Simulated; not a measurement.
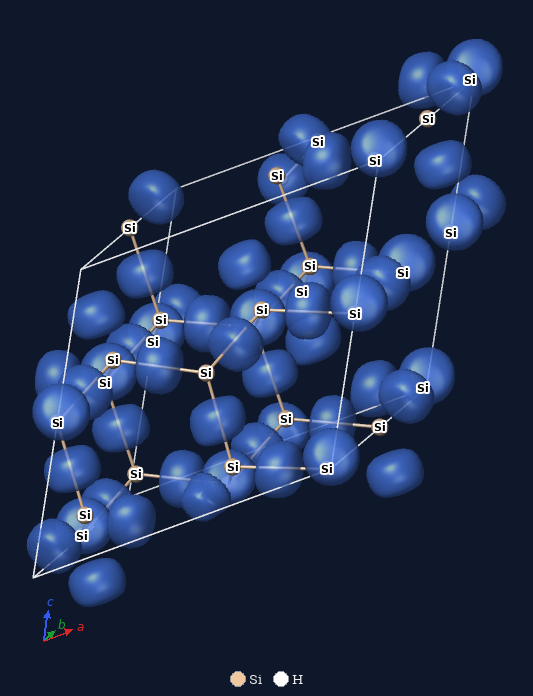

Si16H (cell with a defect). Isosurface of the ELF at 0.8 (blue), seen slightly off an axis. Core shells and regions of very low density are left out. Sticks mark near contacts.

The SCF solution may not be the lowest one; the program warned that a starting moment wasn't kept; spin-polarised, but the moments vanished.

These are results of an electronic-structure code, DFT LDA, scalar-relativistic, plane waves, PAW, not measurements.

In a PAW calculation such maps are meaningful between the atoms, not at the nuclei.

> Where are the electrons localised?

The surface consists of 32 regions between bonded Si–Si atoms (shared pairs) and one region around a hydrogen nucleus, counted in one cell of 17 atoms. Regions shared between cells count once.

Values along some short contacts:
Si–H (1.68 Å): the ELF climbs to about 1 towards the hydrogen, as it does in any bond to H. Si–Si (2.33 Å): the ELF peaks at about 0.95 between the atoms; a covalent bond.

Run time: the LDA relaxation behind this (17 atoms in its input) took 2.2 min of wall time on 2 threads of Arm Neoverse V2, with a peak memory of 0.62 GiB. The host was shared, and the program was a development build.
